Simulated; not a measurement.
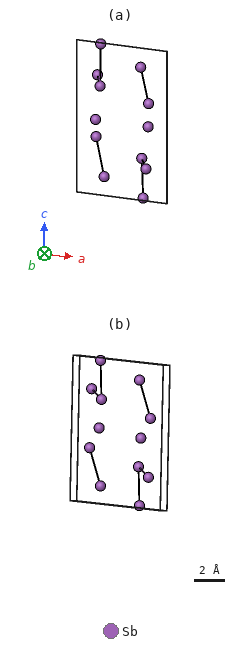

The structure of a crystal of Sb (a generated structure, set up in P1) (coarse preliminary run) before (top) and after (bottom) a relaxation, at one scale.

Style: ball-and-stick. Shown: the cell of the calculation, along the b axis.

Level of theory: DFT PBE, scalar-relativistic, plane waves, PAW.

Input file:
```yaml
crystal:
  lattice:
    - [-5.627119769, -3.1886668805, -1.9273394259]
    - [0.0126644308, 6.363147969, -1.9402496562]
    - [5.8177735248, -3.2763676069, -8.1133768653]
  atoms:
    - { symbol: Sb, position: [0.7086610989, 0.1590509203, 0.8740266374] }
    - { symbol: Sb, position: [0.2141153521, 0.6746352265, 0.3801357054] }
    - { symbol: Sb, position: [0.2297454357, 0.9297920828, 0.7873674511] }
    - { symbol: Sb, position: [0.7202189572, 0.4239283786, 0.2761452802] }
    - { symbol: Sb, position: [0.2088543731, 0.0576205327, 0.4920471542] }
    - { symbol: Sb, position: [0.7359451067, 0.562979291, 0.0165374072] }
    - { symbol: Sb, position: [0.7961577636, 0.3284420932, 0.6415312421] }
    - { symbol: Sb, position: [0.3040862253, 0.8659864328, 0.1238341869] }
    - { symbol: Sb, position: [0.2592027709, 0.5343481631, 0.7156088542] }
    - { symbol: Sb, position: [0.7662413576, 0.0374418213, 0.2108190469] }
    - { symbol: Sb, position: [0.2659844143, 0.4558040389, 0.9927752908] }
    - { symbol: Sb, position: [0.7907871447, 0.9699710188, 0.4891717437] }
basis:
  ecutwfc: 420
kpoints:
  mp_grid: { grid: [2, 2, 2] }
hamiltonian:
  xc: pbe
scf:
  occupations: { method: gaussian, width: 0.1 }
  lower_state_search: "off"
output:
  forces: true
  stress: true
  eigenvalues: true
relax:
  adjacent_minimum: "off"
  f_tol: 0.025
  max_steps: 60
  cell: { stress_tol: 0.25 }
```

Launched with:
```bash
dft run input.yaml --threads 1 --pin off --max-ram 2560MiB --backend cpu --events-out ev --progress --plain --runs-dir out
```

> What changed between the two?

The energy falls by 108 meV per atom in 8 accepted moves (10 points after the start). The largest force component goes from 1.8 to 0.015 eV/Å. The pressure goes from 0.61 to 0.00 GPa. The line search rejected the trial step at point 4 of the run, counted from 0. The SCF was repeated once at an unchanged geometry on a basis and grid sized afresh for the cell, which shifted the energy by 0.3 meV per atom at most. Sb12 moves most relative to the cell: 0.36 Å roughly along [−1 −2 0]. The drawn cell changes as follows: a 6.749 → 6.927 Å (+2.6 %), b 6.652 → 6.834 Å (+2.7 %), c 10.508 → 10.050 Å (−4.4 %), β 95.4° → 92.8°, γ 111.7° → 119.4°; the volume changes by −5.1 %. Among the contacts that change: Sb3–Sb5 3.280 → 2.914 Å, Sb2–Sb4 3.166 → 2.907 Å, Sb5–Sb12 2.658 → 2.891 Å, Sb2–Sb5 2.742 → 2.947 Å. Bond angles that change, for instance: Sb7–Sb12–Sb10 111.3° → 94.9°, Sb2–Sb5–Sb12 102.7° → 89.8°, Sb2–Sb4–Sb10 93.7° → 81.6°. The space group (tolerance 0.01 Å) goes from P1 (No. 1) to P-1 (No. 2). The run took 8.4 min on 1 thread of Arm Neoverse N1, with other jobs on the host, peak memory 0.77 GiB.
